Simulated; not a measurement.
**SnS: density, localisation and related maps**

Input

```
crystal:
  lattice:
    - [0.0, 2.9035652204, 2.9035652204]
    - [2.9035652204, 0.0, 2.9035652204]
    - [2.9035652204, 2.9035652204, 0.0]
  atoms:
    - { symbol: Sn, position: [0.0, 0.0, 0.0] }
    - { symbol: S, position: [0.5, 0.5, 0.5] }
kpoints:
  mp_grid: { grid: [8, 8, 8] }
  band_path:
    path:
      - [0.0, 0.0, 0.0]
      - [0.5, 0.0, 0.5]
      - [0.625, 0.25, 0.625]
      - [0.375, 0.375, 0.75]
      - [0.5, 0.5, 0.5]
      - [0.5, 0.25, 0.75]
      - [0.5, 0.475, 0.525]
      - [-0.062419, -0.031331, 0.468831]
    npoints: 1
hamiltonian:
  xc: pbe
scf:
  occupations: { method: fermi_dirac, width: 0.02 }
  n_extra_bands: 4
output:
  forces: true
  stress: true
  eigenvalues: true
  write_density: true
  write_potential: true
  elf: true
  volumetric_format: npy
```

Launched as:

```sh
dft run input.yaml --threads 2 --pin off --max-ram 20275MiB --backend cpu --events-out ev --progress --plain --runs-dir out
```

Below, planes, directions and counts refer to the conventional cell (a = 5.81 Å, b = 5.81 Å, c = 5.81 Å, α = 90.00°, β = 90.00°, γ = 90.00°).

Space group Fm-3m; started from the rocksalt prototype, which need not be the ambient phase.

All numbers below come from DFT, PBE, plane waves, PAW.

The density is the valence pseudo-density of a PAW calculation; it isn't the true density close to the nuclei.

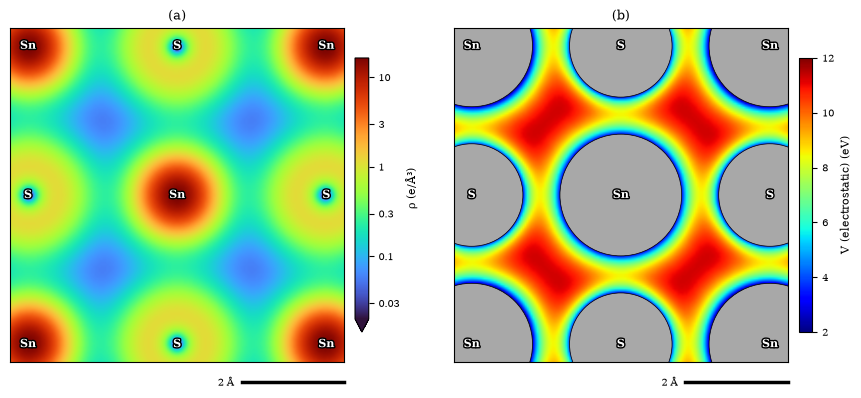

Figure 1. (a) valence electron density; (b) electrostatic potential (local pseudopotential plus Hartree) felt by an electron on the (010) plane of the conventional cell. Grey discs cover the atomic cores in the potential map.

Q: Describe what can be read from this map.

A: Atoms in the plane: Sn and S. Sn–S (2.90 Å): ρ at the midpoint is about 0.24 e/Å³. Between the atoms the lowest density in this plane is 0.06 e/Å³. Outside the cores the potential energy rises away from the atoms and is highest about 1.8 Å from the nearest atoms; its zero is arbitrary.

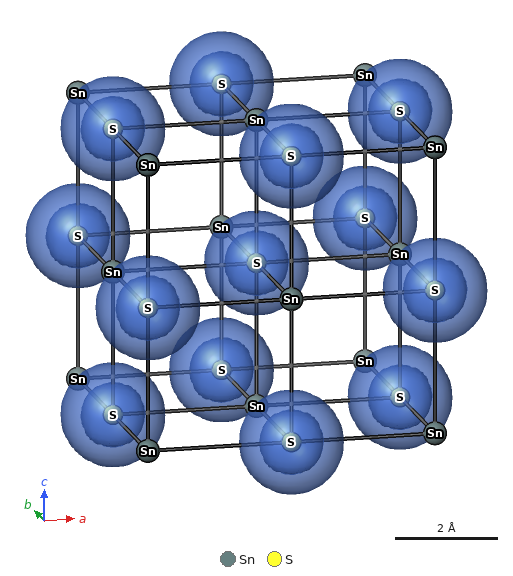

Figure 2. Isosurface of the ELF at 0.8 (blue), seen at an oblique angle. Only the valence region is drawn (cores and ρ < 0.01 e/Å³ removed). Sticks mark near contacts.

Q: Identify the bonds, lone pairs and shells in this picture.

A: The ELF exceeds this value in four regions wrapped around S (the valence shell of each), counted in one cell of 8 atoms. Regions shared between cells count once.


Sn–S (2.90 Å): the ELF peaks at about 0.85 in the valence shell of S, 0.8 Å from its nucleus, and drops to about 0.30 between the two atoms.

Run time: the PBE single point behind this (2 atoms in its input) took 0.73 s of wall time on 2 threads of AMD EPYC 7R13 (Zen 3), with a peak memory of 0.52 GiB. The host was shared, and the program was a development build.
